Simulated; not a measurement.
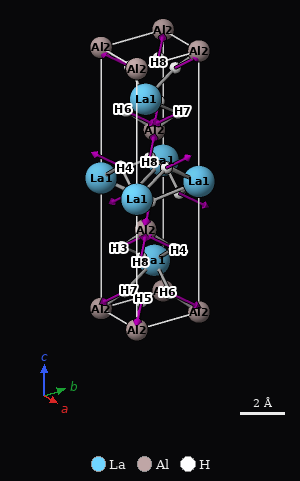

This is a relaxation of a crystal of LaAlH6 (built on the MgTiF6-148 type type). The starting structure is drawn; purple arrows show the displacements (the part carried along by the change of the cell is left out), 50 times their true length.

Style: ball-and-stick. Shown: the conventional cell (3 times the calculation's cell), slightly off an axis. Lengths and directions refer to the drawn axes.

Theory: DFT, r2SCAN+rVV10, plane waves, PAW. Set-up: plane-wave cutoff 500 eV; k-point mesh 6 × 6 × 6; occupations fermi dirac; smearing width 0.03 eV; no spin polarisation; cell and atoms relaxed; force threshold 0.01 eV/Å; at most 120 steps.

Q: What did the optimiser do to the structure, and how much energy did it gain?

A: After 3 accepted moves (5 points after the start) the energy has fallen by 36.3 meV per cell of the calculation. Largest force component: 0.21 eV/Å at the start, 0.0024 eV/Å at the end. Pressure: 1.12 GPa at the start and 0.03 GPa at the end. The line search rejected the trial step at point 1 of the run, counted from 0. The SCF was repeated once at an unchanged geometry on a basis and grid sized afresh for the cell, which shifted the energy by 0.7 meV per cell of the calculation at most. The largest moves relative to the cell, 0.035 Å, are those of H3, H4, H5, H6, H7 and H8. H8 goes along [−3 3 1]. Al and La stay in place. Cell: a = b 4.526 → 4.556 Å (+0.7 %), c 12.265 → 12.515 Å (+2.0 %). Volume +3.4 %. Some distances before and after: La1–H3 2.495 → 2.524 Å, Al2–H3 1.711 → 1.696 Å. The space group stays R-3m (No. 166).

Time and hardware: the r2SCAN+rVV10 relaxation behind this (8 atoms in its input) needed 23 s on 4 threads of Arm Neoverse V1, with a peak memory of 0.86 GiB. The command was `dft run input.yaml --threads 4 --pin off --max-ram 4608MiB --backend cpu --events-out ev --progress --plain --runs-dir out`. The host was shared, so the time is rough. The program was a development build.
